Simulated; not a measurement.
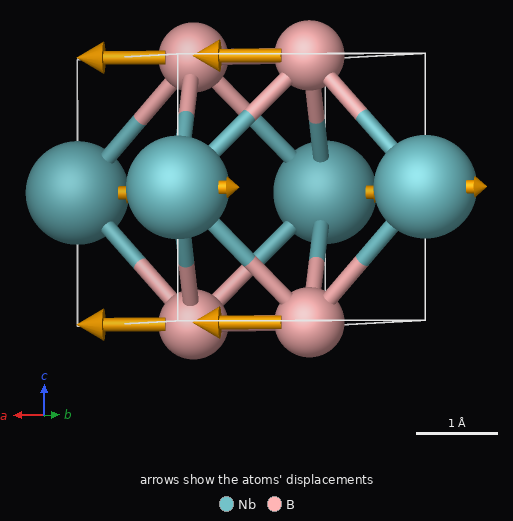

The lowest optical mode of a crystal of NbB2 (a generated structure), space group P6/mmm (No. 191), at the zone centre. The orange arrows are the displacements of the atoms (eigenvector over the root of the mass), of arbitrary overall length and sign. Style: ball-and-stick. Shown: the cell of the calculation, from a free direction.

Theory: DFT PBE, scalar-relativistic, plane waves, PAW.

Input file:
```yaml
crystal:
  lattice:
    - [3.1084504249, 0.0, 0.0]
    - [-1.5542252125, 2.6919970344, 0.0]
    - [0.0, 0.0, 3.3315125481]
  atoms:
    - { symbol: Nb, position: [0.0, 0.0, 0.5] }
    - { symbol: B, position: [0.3333333333, 0.6666666667, 0.0] }
    - { symbol: B, position: [0.6666666667, 0.3333333333, 0.0] }
basis:
  ecutwfc: 420
kpoints:
  mp_grid: { grid: [18, 18, 14] }
hamiltonian:
  xc: pbe
scf:
  occupations: { method: fermi_dirac, width: 0.15 }
output:
  eigenvalues: true
phonons:
  method: dfpt
  eigenvectors: true
```

Launched with:
```bash
dft run input.yaml --threads 1 --pin off --max-ram 2048MiB --backend cpu --events-out ev --progress --plain --runs-dir out
```

The frequencies depend somewhat on the k-mesh and the smearing.

### Is this crystal at a minimum with respect to the drawn distortion?

Yes: this softest mode has a real frequency, and so have all others here. That speaks for this wave vector alone: the rest of the zone isn't judged here. This is the E₁u mode (doubly degenerate; one member of the set is drawn) at 412 cm⁻¹, the lowest optical level, infrared-active by symmetry. The B sublattice moves against the Nb sublattice, along a; the kinetic energy is shared as B 81 %, Nb 19 %. In this calculation the crystal has no gap, so free carriers would screen its infrared response.

Run time: the PBE phonon run behind this took 2 min of wall time on one thread of Arm Neoverse V1, with a peak memory of 1.1 GiB. The host was shared, so the time is rough. The program was a development build.
